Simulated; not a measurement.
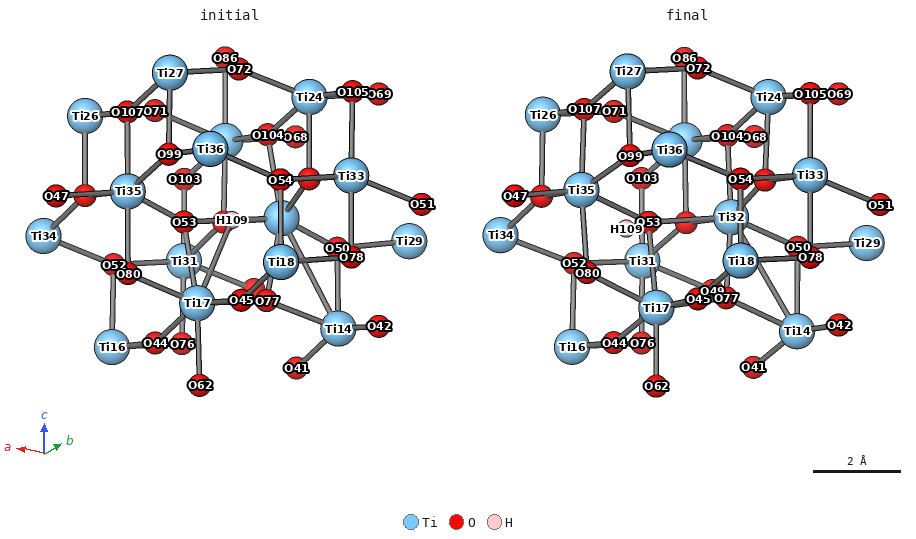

The structure of a defect cell of composition Ti₃₆O₇₂H (cell charge −1) before (left) and after (right) a relaxation, at one scale.

A ball-and-stick model of the atoms within 5.0 Å of the atom that moves most (axes of the cell of the calculation (origin shifted)), seen from a free direction.

All numbers below come from DFT, PBEsol, PAW, plane waves. Settings: plane-wave cutoff 420 eV; k-point mesh 1 × 1 × 1; mesh shifted by (0.25, 0.25, 0.25); collinear spin; atoms relaxed in a fixed cell; force threshold 0.03 eV/Å; at most 80 steps.

Question: Describe what moved and what it gained.

Answer: The largest move is that of the H atom, 1.57 Å along [2 −3 0]. Largest moves by element: H 1.57 Å, O 0.52 Å, Ti 0.25 Å. The lattice vectors keep their values. Among the contacts that change: H–Ti 1.324 → 2.425 Å, O–Ti 2.672 → 2.065 Å, O–Ti 1.593 → 2.070 Å, H–O 1.351 → 0.989 Å. New near contacts form, among them: O–Ti (2.67 → 2.07 Å). Near contacts open, among them: H–Ti (1.32 → 2.43 Å). Among the angles between lasting bonds that change: Ti–O–Ti 118.0° → 98.1°, O–Ti–O 89.0° → 74.2°, O–Ti–O 158.9° → 173.2°. Over 13 accepted moves (16 points after the start) the energy falls by 7.977 eV per cell of the calculation. The largest force component goes from 9.6 to 0.013 eV/Å. The line search rejected the trial steps at points 11, 15 of the run, counted from 0. 1 step only repeated the SCF at the same geometry. The program noted that the starting moments weren't kept. Cost: 25 s on 1 × NVIDIA GB200 with 8 threads of Arm Neoverse-V2, peak memory 2.1 GiB.

Limits of the set-up: the cell is charged, on a uniform background, and energies carry no finite-size correction.
